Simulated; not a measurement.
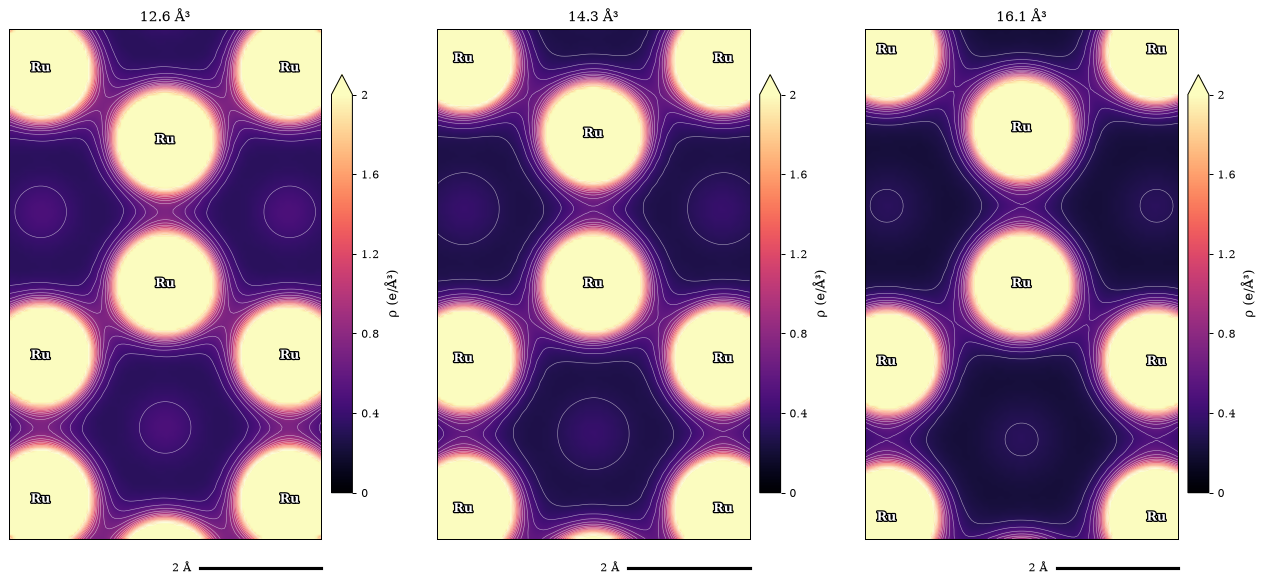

Ru. The valence pseudo-density of cells scaled evenly to different volumes (given per atom above each panel), on the (001) plane of each (indices in the axes of the cell below), at one length scale and on one colour scale.

A generated structure, not necessarily the stable one; computed without spin polarisation.

All numbers below come from an electronic-structure code, DFT, RPBE, plane waves (420 eV) with PAW, scalar-relativistic.

In a PAW calculation such maps are meaningful between the atoms, not at the nuclei.

The largest cell:

```
Ru
1.0
     4.45527    0.00000    0.00000
    -2.22764    3.85838    0.00000
     0.00000    0.00000    2.80163
Ru
3
Direct
  0.00000 0.00000 0.00000
  0.33333 0.66667 0.50000
  0.66667 0.33333 0.50000
```

| volume (Å³/atom) | Ru–Ru contact in the plane (Å) | ρ at its midpoint (e/Å³) | pressure (GPa) | 
| --- | --- | --- | --- |
| 12.61 | 2.374 | 0.720 | 48.1 | 
| 13.19 | 2.409 | ? | ? | 
| 14.33 | 2.477 | 0.593 | 0.0 | 
| 16.05 | 2.572 | 0.498 | −23.6 | 

Q: What values belong in the row with question marks?

A: Over the known rows ln ρ falls by 1.86 per Å of Ru–Ru distance (a least-squares line), which gives 0.674 e/Å³ at 2.409 Å; the calculation gives 0.674 e/Å³. For the pressure, a straight line in volume between the neighbouring rows gives 31.9 GPa; the calculation gives 28.2, lower because pressure rises ever faster on compression.

Run times: 4 timed runs behind this (RPBE equation of state; inputs of 3 atoms) needed 3.8 to 6.3 s of wall time each, on 2 threads (processor not recorded). The program was a development build.
